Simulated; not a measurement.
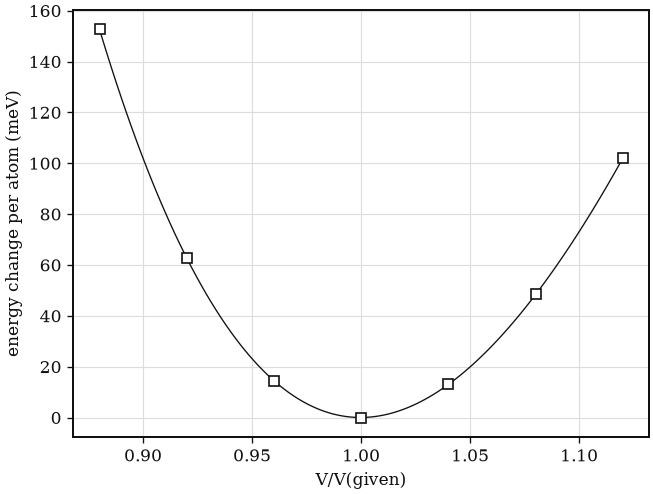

The plot gives the computed energy change per atom against V/V(given) for Cr, space group P6_3/mmc (No. 194).

Cell as given: a = 2.510 Å, b = 2.510 Å, c = 8.862 Å, α = 90.00°, β = 90.00°, γ = 120.00°; 4 atoms.

Computed with an electronic-structure code: plane-wave DFT, scalar-relativistic PAW made under PBE with cores redone for the functional, no dispersion; the given relaxed cell is scaled uniformly, energy at zero smearing counts from the unscaled cell, pressure at the given Fermi-Dirac smearing is positive in compression. Level: revPBE, spin-polarised. The state reached is without moments.

wave cutoff 420 eV; smearing width 0.05 eV; k mesh 16×16×4.

V(given) is 12.08 Å³/atom.

> How stiff is the solid, and where is its volume at rest?

A third-order Birch–Murnaghan fit gives V0 = 12.08 Å³/atom, B0 = 227 GPa and B′ = 4.1.

Note: search for a lower magnetic state is off.

Cost: 7 timed runs behind this (revPBE equation of state; inputs of 4 atoms) took 19 to 33 s of wall time each (median 23 s), on 2 threads of Arm Neoverse V1. The hosts were shared, and the program was a development build.
